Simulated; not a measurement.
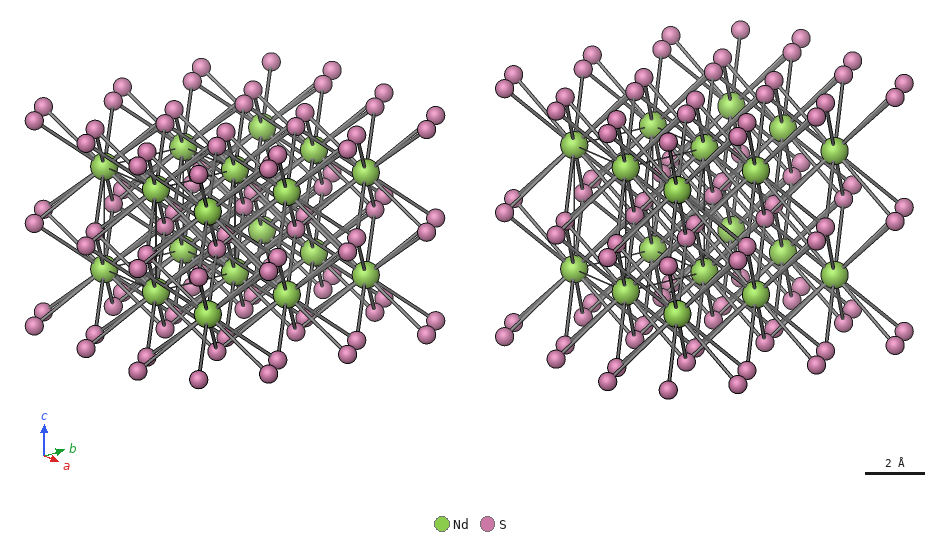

Two geometries of crystalline NdS2 (a generated structure, set up in P6/mmm) (coarse preliminary run), drawn at one scale. One is the start of a relaxation, the other its converged end. A ball-and-stick model of the cell of the calculation, repeated 2 × 2 × 1 with one cell outlined, seen slightly off an axis.

Computed with DFT PBE, scalar-relativistic, plane waves, PAW; 4f electrons in the core of a trivalent norm-conserving potential. Set-up: plane-wave cutoff 660 eV; k-point mesh 6 × 6 × 4; occupations gaussian; smearing width 0.1 eV; no spin polarisation; cell and atoms relaxed; force threshold 0.04 eV/Å; at most 70 steps.

Which one is relaxed?

Answer. The left one is the relaxed one. Over 5 accepted moves (6 points after the start) the energy falls by 360 meV per atom. All forces vanish by symmetry, so only the cell relaxes. The pressure goes from −7.26 to 0.03 GPa. The SCF was repeated once at an unchanged geometry on a basis and grid sized afresh for the cell, which shifted the energy by 0.1 meV per atom at most. No atom moves by more than 0.005 Å relative to the cell. The drawn cell changes as follows: a = b 4.487 → 4.508 Å (+0.5 %), c 4.319 → 3.575 Å (−17.2 %); the volume changes by −16.5 %. Near-neighbour distances that change, for instance: Nd–Nd 4.319 → 3.575 Å, Nd–S 3.373 → 3.157 Å. Bond angles that change, for instance: Nd–S–Nd 79.6° → 69.0°, Nd–S–Nd 83.4° → 91.1°, Nd–S–Nd 134.8° → 131.3°. The space group stays P6/mmm (No. 191). Cost: 46 s on 1 thread of Intel(R) Xeon(R) Processor @ 2.50GHz (Skylake/Cascade Lake), on a shared host, peak memory 0.39 GiB.
